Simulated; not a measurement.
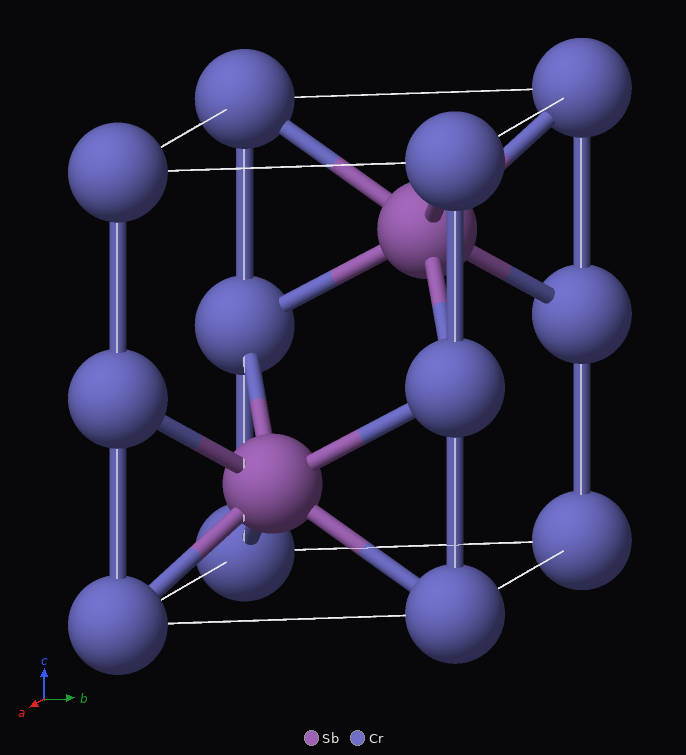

Ball-and-stick drawing of the structure, looking slightly off an axis. The conventional unit cell is outlined; an atom on or near a face, edge or corner is repeated at each equivalent position. Cell: a = 3.96 Å, b = 3.96 Å, c = 5.42 Å, α = 90.00°, β = 90.00°, γ = 120.00°.

About the cell: it is a generated cell, made by putting these elements into a known structure type (the compound may or may not exist in this form), and it is unrelaxed. It was run through an electronic-structure code as a DFT input.

Q: Give a description of the structure.

A: The compound is CrSb. The structure has P6_3/mmc (No. 194) symmetry and a primitive hexagonal lattice. This arrangement goes by the name nickel arsenide (NiAs) type. Atoms per cell: 4 (2 Cr, 2 Sb). Each Sb atom is coordinated by six Cr at about 2.7 Å. Around each Cr lie six Sb and two Cr in a distorted cubic arrangement (about 2.7 Å to Sb, 2.7 Å to Cr). The bonds build a three-dimensional framework.

Electronic-structure method: unnamed code, DFT, PAW plane waves, PBE. Parameters: 420 eV cutoff, k-points about 0.36 Å⁻¹ apart, Fermi-Dirac smearing of 0.1 eV, spinor wavefunctions.

Q: Which atoms carry magnetic moments in this run, and how do they order?

A: The state reached is antiferromagnetic. Sizes: Cr 2.3 μB; net moment 0.0 μB in the run's cell of 8 atoms.

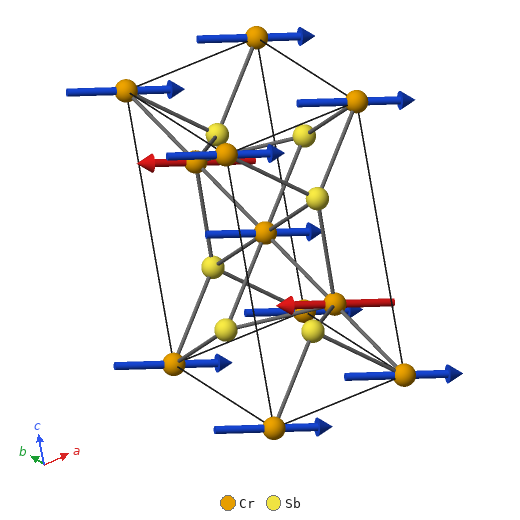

Site moments above 0.25 μB as arrows, small induced ones on non-metal atoms left out (red along the largest or up, blue against, purple across). The run's cell of 8 atoms is drawn in a reduced setting, so axes and origin can differ from the first picture.

Q: What is the band gap, if any?

A: No gap: in this calculation bands cross the Fermi level.

Q: What does a Bader analysis give?

A: Cr +0.52 e; Sb -0.52 e.

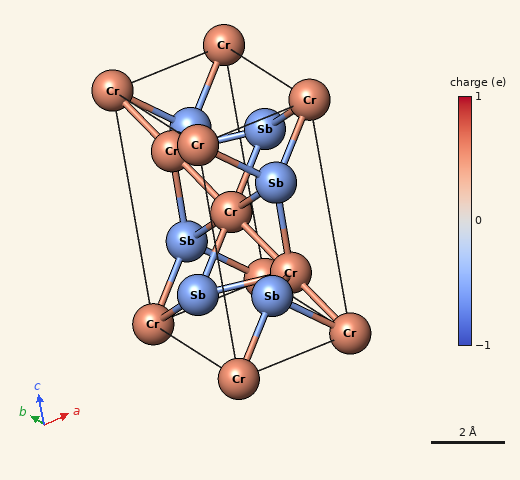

The atoms coloured by those charges. The run's cell of 8 atoms is drawn in a reduced setting, so axes and origin can differ from the first picture.

Q: Has the structure come to rest?

A: No. The largest force is 0.01 eV/Å. The pressure is 10.3 GPa, so the cell would expand.

The run behind this (8 atoms in its input) needed 2.4 min of wall time on 4 threads (processor not recorded). The program was a development build.
